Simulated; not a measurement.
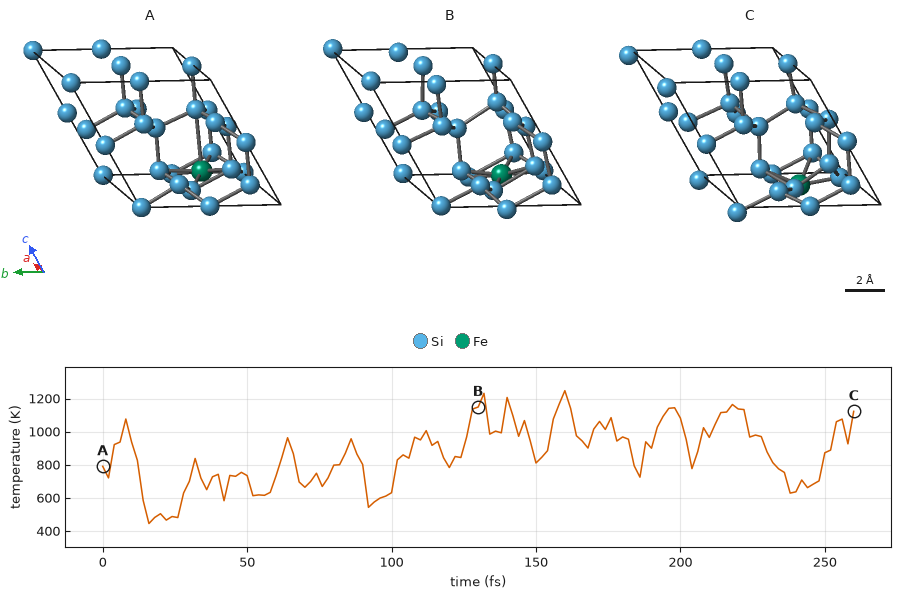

Molecular dynamics of Si with an interstitial Fe (17 atoms in the cell), 260 fs long. Frames (A at 0 fs, B at 130 fs, C at 260 fs) and the history of the run. The picture is a ball-and-stick view of the reduced simulation cell, seen from a free direction. Bonds to atoms that aren't drawn are left out. Lengths and directions refer to the drawn axes.

Computed with DFT PBEsol, scalar-relativistic, plane waves, PAW. Run with plane-wave cutoff 420 eV; k-point mesh 2 × 2 × 2; Fermi-Dirac smearing 0.02 eV; spin collinear; Langevin thermostat (NVT); set temperature 840 K; time step 2 fs; friction 0.05 per fs.

Q: Describe the run.

A: The mean temperature in the second half is 969 K (standard deviation 152 K). The potential energy still changes at the end, so equilibrium isn't shown. The potential energy in the second half lies on average 105 meV per atom above the first frame. Root-mean-square distances from the starting positions over the second half, with the common drift of all atoms taken out: Fe 0.54 Å, Si 0.28 Å. Against the typical shortest distance between atoms in the first frame, about 2.3 Å, the Fe atoms make wide excursions, while the Si atoms stay at their sites; the run is too short to say whether this is diffusion.

Limits of the set-up: the k-point mesh may be coarse for a cell with partly filled bands; the periodic images lie only 7.7 Å apart, so the values are limited by the cell's size.

Cost: 22 min on 2 threads of Arm Neoverse V2, on a shared host, peak memory 0.73 GiB.

PAW datasets: the set soft_1.
